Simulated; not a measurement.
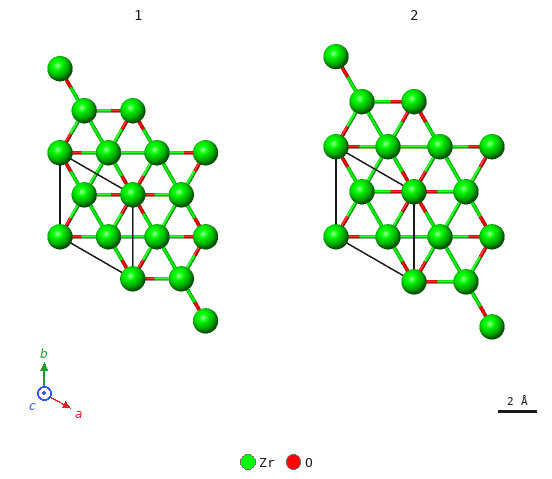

Two geometries of crystalline Zr3O (a generated structure, set up in P6/mmm) (coarse preliminary run), drawn at one scale. One is the start of a relaxation, the other its converged end. The picture is a ball-and-stick view of the cell of the calculation, repeated 2 × 2 × 1 with one cell outlined, seen along the c axis.

All numbers below come from DFT PBE, scalar-relativistic, plane waves, PAW. Set-up: plane-wave cutoff 420 eV; k-point mesh 6 × 6 × 4; occupations gaussian; smearing width 0.1 eV; no spin polarisation; cell and atoms relaxed; force threshold 0.04 eV/Å; at most 70 steps.

Question: Which geometry has the lower energy?

Answer: Structure 2 is the relaxed one. The atoms keep their places relative to the cell (all moves are under 0.005 Å). The volume changes by +14.0 %, with a = b 4.483 → 4.805 Å (+7.2 %), c 4.083 → 4.051 Å (−0.8 %). Near-neighbour distances that change, for instance: O–Zr 2.588 → 2.774 Å, Zr–Zr 2.588 → 2.774 Å, Zr–Zr 3.296 → 3.435 Å, O–Zr 2.041 → 2.026 Å. The space group stays P6/mmm (No. 191). The energy falls by 122 meV per atom in 5 accepted moves (7 points after the start). All forces vanish by symmetry, so only the cell relaxes. The pressure goes from 12.93 to 0.05 GPa. The SCF was repeated twice at an unchanged geometry on a basis and grid sized afresh for the cell, which shifted the energy by 6.2 meV per atom at most.

Limits of the set-up: the k-point mesh may be coarse for a cell with partly filled bands.

Cost: the PBE cell relaxation behind this (4 atoms in its input) needed 19 s on one thread of Arm Neoverse V2, with a peak memory of 0.36 GiB. Command: `dft run input.yaml --threads 1 --pin off --max-ram 2560MiB --backend cpu --events-out ev --progress --plain --runs-dir out`. The host was shared, and the program was a development build.
